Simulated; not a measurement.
System: K (space group Fd-3m).

Calculation: plane-wave DFT, scalar-relativistic PAW made under PBE with cores redone for the functional, no dispersion; the given relaxed cell is scaled uniformly, energy at zero smearing counts from the unscaled cell, pressure at the given Fermi-Dirac smearing is positive in compression. All runs: no spin polarisation.

- wave cutoff: 420 eV
- smearing width: 0.1 eV

Settings that differ: RPBE: k mesh 6×6×6; PBEsol: k mesh 7×7×7; V(given) differs: RPBE 123.80 Å³/atom, PBEsol 104.74 Å³/atom.

Describe the result: the pressure against V/V(given), with one curve for each functional. The cases: RPBE; PBEsol.

The fitted equilibrium volumes, smallest first, are PBEsol 104.6, RPBE 124.7 Å³/atom. The fitted bulk moduli, smallest first, are RPBE 0.98, PBEsol 1.31 GPa. For RPBE, the pressure falls from 0.17 GPa at V/V(given) 0.88 to −0.09 GPa at 1.12, and changes sign near 1.01. For PBEsol, the pressure falls from 0.21 GPa at V/V(given) 0.88 to −0.12 GPa at 1.12, and changes sign near 1.00.

RPBE:
| V/V(given) | pressure (GPa) |
| --- | --- |
| 0.88 | 0.17 |
| 0.92 | 0.10 |
| 0.96 | 0.05 |
| 1.00 | 0.01 |
| 1.04 | −0.03 |
| 1.08 | −0.06 |
| 1.12 | −0.09 |

PBEsol:
| V/V(given) | pressure (GPa) |
| --- | --- |
| 0.88 | 0.21 |
| 0.92 | 0.13 |
| 0.96 | 0.06 |
| 1.00 | 0.00 |
| 1.04 | −0.05 |
| 1.08 | −0.09 |
| 1.12 | −0.12 |

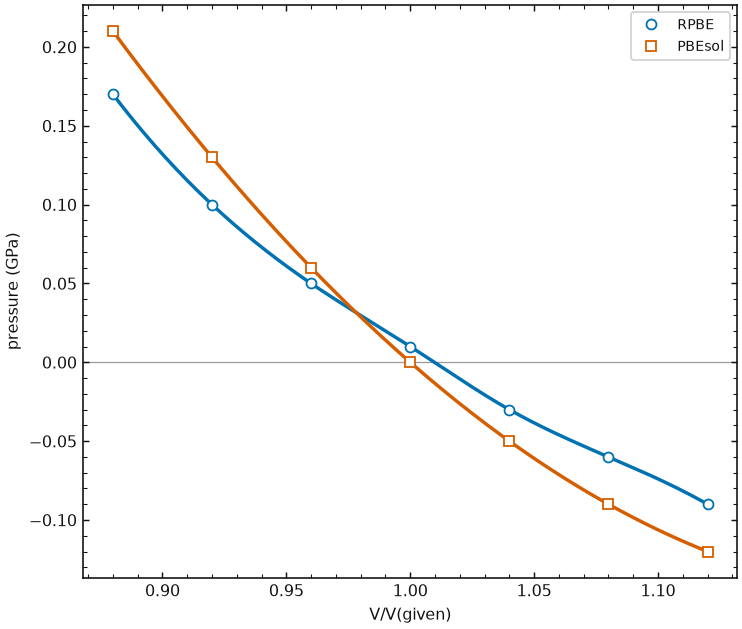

Wall times with 2 atoms in the input: PBEsol equation of state (7 runs), 0.96 to 2.3 s each on 2 threads of Arm Neoverse V2; RPBE equation of state (7 runs), 1.1 to 2 s each on 2 threads of Arm Neoverse V1. This isn't a like-for-like benchmark. The hosts were shared, so the times are rough. The program was a development build.
